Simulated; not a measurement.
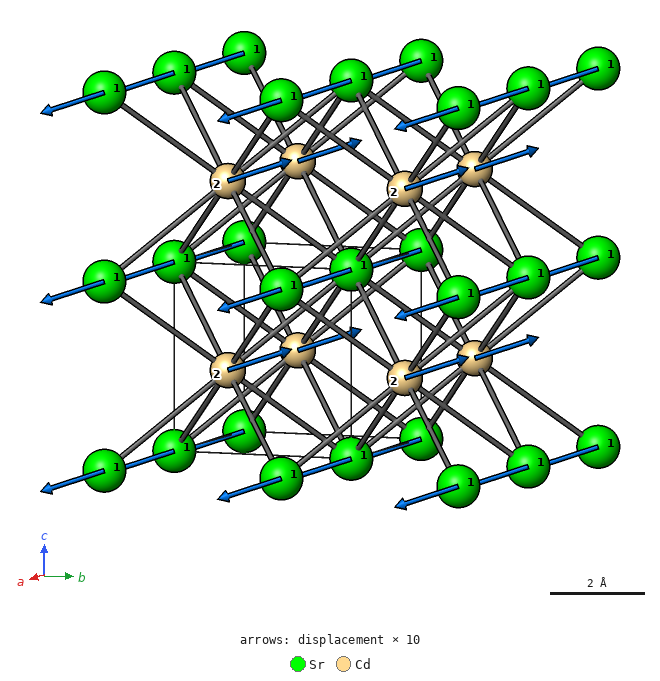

Crystalline SrCd (built on the CsCl type). The blue arrows show how the atoms are displaced (without the part that the change of the cell carries along), magnified 10 times. Besides, the cell is strained by +1.3 % along [2 −1 −1], +0.2 % roughly along [1 0 2], −1.7 % along [1 2 0] (volume −0.2 %). Style: ball-and-stick. Shown: the cell of the calculation, repeated 2 × 2 × 2 with one cell outlined, slightly off an axis.

Method: DFT PBE, scalar-relativistic, plane waves, PAW. Set-up: plane-wave cutoff 420 eV; k-point mesh 8 × 8 × 8; occupations gaussian; smearing width 0.05 eV; no spin polarisation.

Question: How are the atoms displaced, and what does the calculation give?

Answer: Atoms are displaced by 0.15 Å relative to the cell: Cd2 0.15 Å along [−2 3 1], Sr1 0.15 Å along [2 −3 −1]. No relaxation follows. Energy change: +37.1 meV per atom. Pressure: 0.0 GPa before, 0.6 GPa after. The principal stresses (compression positive) are 0.8 GPa roughly along [2 −1 −2], 0.6 GPa roughly along [1 0 1], 0.3 GPa along [1 3 −1]. The largest forces, 0.52 eV/Å, act on Sr1 and Cd2; on Sr1 it points along [−2 3 1]. The forces point straight back along the displacements (cosine −1.00). Near-neighbour distances before and after: Cd–Sr 3.518 → 3.283 to 3.834 Å. The space group (tolerance 0.01 Å) goes from Pm-3m (No. 221) to P1 (No. 1).

Of two timed runs behind this (PBE single point; inputs of 2 atoms), the shorter needed 0.97 s of wall time and the longer 8.8 s, on 2 threads of Intel Xeon Platinum 8375C (Ice Lake). Launch command: `dft run input.yaml --threads 2 --pin off --max-ram 2662MiB --backend cpu --events-out ev --progress --plain --runs-dir out`. The hosts were shared, and the program was a development build.
